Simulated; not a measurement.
System: AlN, space group P4_2/mnm (No. 136) (cell built by us, not taken from a database).

Structure:
```yaml
crystal:
  lattice:
    - [5.32961, 0.00000, 0.00000]
    - [0.00000, 5.32961, 0.00000]
    - [0.00000, 0.00000, 3.12197]
  atoms:
    - { symbol: Al, position: [0.67697, 0.67697, 0.00000] }
    - { symbol: Al, position: [0.17697, 0.82303, 0.50000] }
    - { symbol: Al, position: [0.82303, 0.17697, 0.50000] }
    - { symbol: Al, position: [0.32303, 0.32303, 0.00000] }
    - { symbol: N, position: [0.81542, 0.81542, 0.50000] }
    - { symbol: N, position: [0.18458, 0.18458, 0.50000] }
    - { symbol: N, position: [0.68458, 0.31542, 0.00000] }
    - { symbol: N, position: [0.31542, 0.68458, 0.00000] }
```

How it was computed, with an electronic-structure code: harmonic phonon frequencies at the irreducible points of a q mesh with atoms at rest in the given cell, q in fractions of the reciprocal cell vectors, no long-range term at q = 0, imaginary frequencies are negative, the first points where there are many; plane waves with PAW datasets. Level: PBE, no spin polarisation.

```csv
setting,value
wave cutoff,420 eV
k mesh,4×4×8
occupations,fixed
pressure,0 GPa
phonon method,linear response
q mesh,1×1×2
```

Predict the phonon frequencies at several wave vectors (in fractions of the reciprocal vectors of the given cell).

No frequency is imaginary, so the structure is stable to these displacements at the wave vectors computed. The highest mode among the wave vectors computed lies at 794.9 cm⁻¹, at (0 0 0) (at the zone centre itself the field of polar modes is left out).

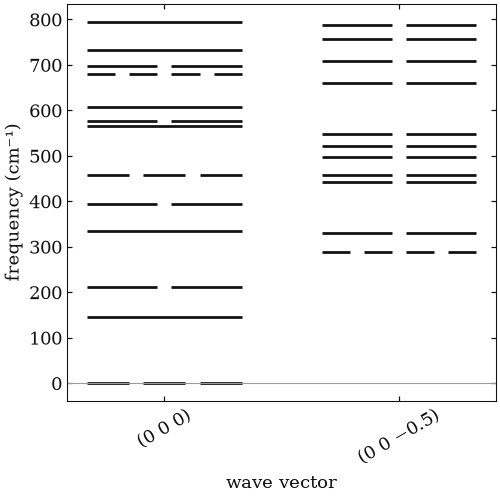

Imaginary frequencies are drawn as negative.

Limits of the calculation: response not fully shown to be converged on the k mesh.

Timing: the PBE phonon run behind this took 43 s (wall time) on 4 threads of Arm Neoverse V2, with a peak memory of 0.87 GiB. Launch command: `dft run input.yaml --threads 4 --pin off --max-ram 8192MiB --backend cpu --events-out ev --progress --plain --runs-dir out`. The host was shared, and the program was a development build.
